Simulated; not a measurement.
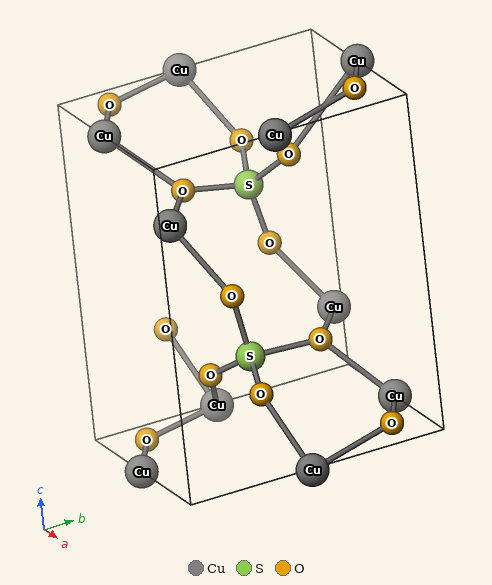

The crystal in a ball-and-stick representation, seen slightly off an axis. Thin lines show the simulation cell, with boundary atoms drawn in all their periodic places.

```cif
data_structure
_symmetry_space_group_name_H-M 'P 1'
_symmetry_Int_Tables_number 1
_cell_length_a 5.7916
_cell_length_b 5.8006
_cell_length_c 7.3502
_cell_angle_alpha 80.024
_cell_angle_beta 108.009
_cell_angle_gamma 67.541
_cell_volume 204.75
loop_
_atom_site_label
_atom_site_type_symbol
_atom_site_fract_x
_atom_site_fract_y
_atom_site_fract_z
_atom_site_occupancy
Cu1 Cu 0.50833 0.99244 0.00621 1
Cu2 Cu 0.02713 0.47099 0.00337 1
Cu3 Cu 0.87775 0.08176 0.79101 1
Cu4 Cu 0.13623 0.92342 0.21546 1
S1 S 0.28360 0.59943 0.68214 1
S2 S 0.72188 0.38537 0.30280 1
O1 O 0.47451 0.70186 0.78576 1
O2 O 0.53774 0.28671 0.23288 1
O3 O 0.85828 0.29536 0.52880 1
O4 O 0.16993 0.69333 0.46521 1
O5 O 0.14706 0.14811 0.99627 1
O6 O 0.89806 0.83845 0.03566 1
O7 O 0.42346 0.29954 0.75902 1
O8 O 0.93762 0.33817 0.24183 1
O9 O 0.57593 0.70945 0.25214 1
O10 O 0.07102 0.66291 0.75821 1
```

Theory: DFT, PAW plane waves, PBE+U. Numerical settings: plane waves up to 420 eV, a 4×4×3 mesh of k-points, Fermi-Dirac smearing of 0.1 eV, U = 4.10 eV and J = 0.67 eV on Cu d, collinear spins.

**What does the calculation find for the magnetism?**

In the lowest state found: ferrimagnetic (within this cell). Site moments: 3 Cu +0.6 μB and 1 Cu −0.6 μB. The net spin moment of the whole cell is 2.0 μB, including what lies between the atoms and on sites without an arrow.

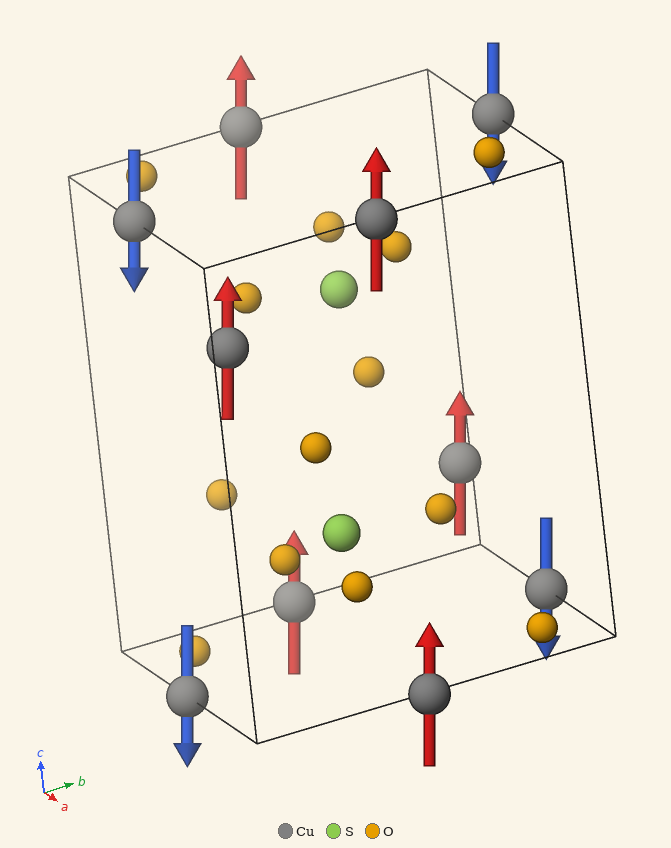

Arrows are the site magnetic moments above 0.25 μB (those induced on non-metal atoms are left out); longer means larger, and red and blue are up and down (without spin-orbit coupling the axis itself is arbitrary).

Where the cell comes from: a known structure type with the cell strained and the atoms shaken on purpose. No relaxation was applied. It went into a calculation with the program.

At this level of theory the cell isn't at rest (compressed, at 4 GPa and force components up to 6.5 eV/Å), so its distances can differ from those at equilibrium, the more so the softer the solid, and its magnetic state may change on relaxation.

Timing: the run behind this (16 atoms in its input) took 3.6 min on 2 threads (processor not recorded). The program was a development build.
